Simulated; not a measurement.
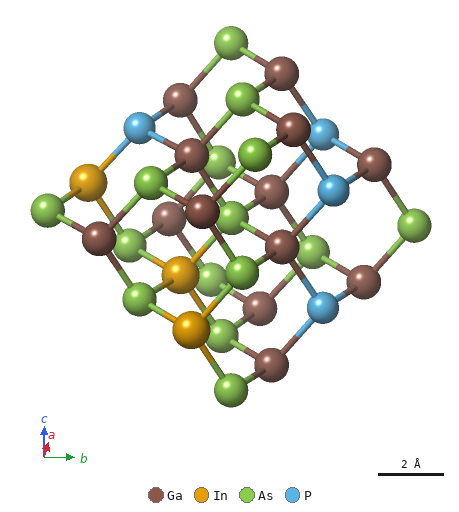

A crystal of Ga$_{24}$In$_{8}$As$_{24}$P$_{8}$ (a generated structure, set up in P1), before the relaxation. Style: ball-and-stick. Shown: the atoms within 5.8 Å of the atom that moves most (axes of the cell of the calculation), from a free direction.

Level of theory: DFT, PBEsol, PAW, plane waves.

Settings: plane-wave cutoff 420 eV; k-point mesh 1 × 1 × 1; mesh shifted by (0.25, 0.25, 0.25); no spin polarisation; cell relaxed at fixed shape; force threshold 0.03 eV/Å; at most 80 steps.

```
CELL_PARAMETERS angstrom
11.42901 0.00000 0.00000
0.00000 11.42901 0.00000
0.00000 0.00000 11.42901
ATOMIC_POSITIONS crystal
Ga 0.00068 0.00040 0.00360
Ga 0.99916 0.49818 0.50312
Ga 0.50059 0.99998 0.00125
Ga 0.49866 0.99955 0.50283
Ga 0.49781 0.49790 0.00020
Ga 0.50040 0.49866 0.50022
Ga 0.25073 0.25071 0.00224
Ga 0.24767 0.75017 0.99812
Ga 0.25340 0.75111 0.49894
Ga 0.75137 0.25111 0.50079
Ga 0.75045 0.75075 0.00022
Ga 0.75009 0.75149 0.50480
Ga 0.24927 0.50016 0.25046
Ga 0.24694 0.50064 0.75008
Ga 0.74874 0.99768 0.25174
Ga 0.75142 0.99892 0.74969
Ga 0.75206 0.50033 0.25168
Ga 0.74970 0.49971 0.74812
Ga 0.00075 0.25184 0.25109
Ga 0.99830 0.25066 0.75111
Ga 0.99962 0.75157 0.75013
Ga 0.50100 0.25231 0.75299
Ga 0.50081 0.74988 0.25274
Ga 0.49801 0.75045 0.74911
In 0.00285 0.99951 0.49822
In 0.00084 0.50146 0.99943
In 0.24871 0.25195 0.49933
In 0.74991 0.25086 0.99814
In 0.25041 0.99986 0.25152
In 0.25026 0.99984 0.75367
In 0.99813 0.74898 0.25033
In 0.49920 0.25118 0.25063
As 0.12413 0.12689 0.12671
As 0.12371 0.12782 0.62389
As 0.12574 0.62367 0.12447
As 0.12422 0.62738 0.62653
As 0.62323 0.12389 0.12480
As 0.62604 0.12580 0.62292
As 0.37695 0.37434 0.12646
As 0.37255 0.37655 0.62448
As 0.37723 0.87645 0.12431
As 0.37471 0.87434 0.62320
As 0.87894 0.37937 0.62455
As 0.87574 0.87315 0.12492
As 0.87700 0.87420 0.62561
As 0.37742 0.12442 0.37766
As 0.87467 0.12599 0.37394
As 0.87425 0.12525 0.87499
As 0.87284 0.62408 0.87418
As 0.12330 0.37877 0.37455
As 0.12538 0.37070 0.87351
As 0.12751 0.87190 0.37581
As 0.12365 0.87490 0.87722
As 0.62408 0.37451 0.37610
As 0.62576 0.37565 0.87515
As 0.62593 0.87728 0.87152
P 0.62715 0.62590 0.12830
P 0.62722 0.62381 0.62242
P 0.87263 0.37489 0.12506
P 0.37418 0.12490 0.87189
P 0.37343 0.62512 0.37628
P 0.37580 0.62518 0.87480
P 0.87782 0.62606 0.37464
P 0.62441 0.87166 0.37322
```

Q: What does the optimiser find from here?

A: As40 moves most relative to the cell: 0.21 Å along [3 2 2]. By element the largest moves are As 0.21 Å, P 0.19 Å, Ga 0.18 Å, In 0.10 Å. Cell: a = b = c 11.429 → 11.419 Å (−0.1 %). Volume −0.3 %. Near-neighbour distances that change, for instance: In32–As39 2.439 → 2.600 Å, Ga24–P58 2.524 → 2.378 Å, In32–As54 2.466 → 2.591 Å, In27–As40 2.465 → 2.585 Å. Among the angles between lasting bonds that change: As40–Ga22–As55 110.4° → 101.8°, Ga6–As40–Ga22 108.0° → 114.5°, Ga7–As39–Ga13 108.4° → 114.8°. The space group stays P1 (No. 1). Over 4 geometry steps the energy falls by 3.219 eV per cell of the calculation. The largest force component goes from 1.7 to 0.017 eV/Å. Pressure: 0.79 GPa at the start and −0.01 GPa at the end.

Step by step:

| step | E − E(0), meV/atom | largest force component, eV/Å | pressure, GPa |
| --- | --- | --- | --- |
| 0 | 0.00 | 1.6620 | 0.79 |
| 1 | -48.20 | 0.2656 | -0.78 |
| 2 | -50.26 | 0.0444 | 0.03 |
| 3 | -50.31 | 0.0171 | -0.01 |
| 4 | -50.29 | 0.0171 | -0.01 |

The end point in the same view:

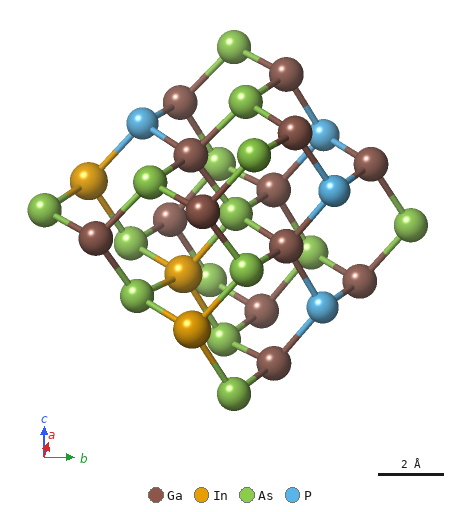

Run time: the run behind this (64 atoms in its input) needed 6.3 s (wall time) on one NVIDIA GB200 GPU, with 8 threads of Arm Neoverse V2. Launch command: `dft run in.yaml --threads 8 --pin off --max-ram 118750MiB --runs-dir r --events-out ev --progress --plain --backend cuda --devices 0, --max-vram 170GiB`. The host was shared with other jobs. The program was a development build.
